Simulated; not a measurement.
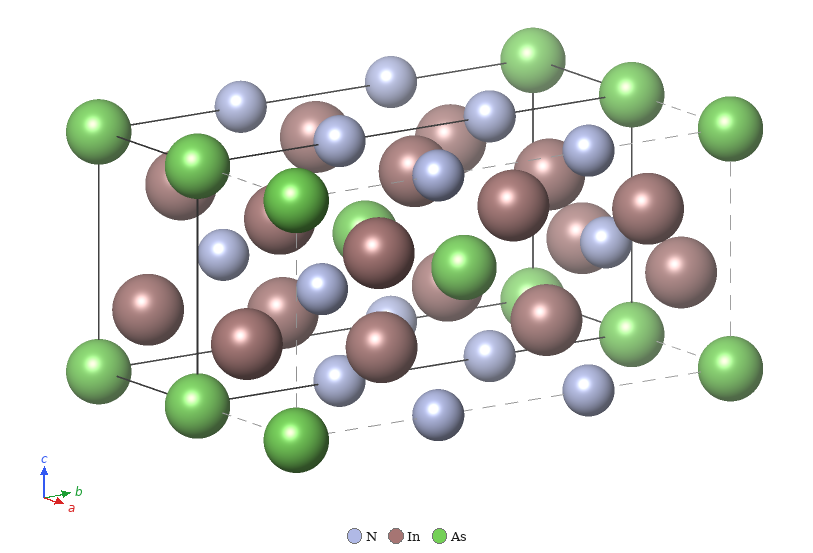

Shown here is a spheres-only view of the crystal, taken from a general direction. A block of 2×1×1 cells is shown, with one conventional unit cell in solid outline.

In3AsN2, space group Imm2 (No. 44), a = 3.76 Å, b = 11.40 Å, c = 5.34 Å, α = 90.00°, β = 90.00°, γ = 90.00°.

The numbers come from DFT, r2SCAN, plane waves, PAW, using plane-wave cutoff 500 eV, k-points about 0.26 Å⁻¹ apart, Fermi-Dirac smearing of 0.02 eV, no spin polarisation.

Does it come out as a metal, or with a gap?

No gap: in this calculation bands cross the Fermi level.

State the hydrostatic pressure.

The computed pressure is 0.0 GPa, close to zero.

Provenance: a structure type filled with these elements by a generator (whether the compound takes this form wasn't checked). Earlier steps of the study, as a rule a relaxation of our own, may have changed the cell and positions, so they can lie some per cent off the listed ones. The program was used for an electronic-structure calculation on it.

Time and hardware: the r2SCAN single point behind this (6 atoms in its input) took 32 s of wall time on 4 threads of Arm Neoverse V2, with a peak memory of 0.84 GiB. The host was shared, and the program was a development build.
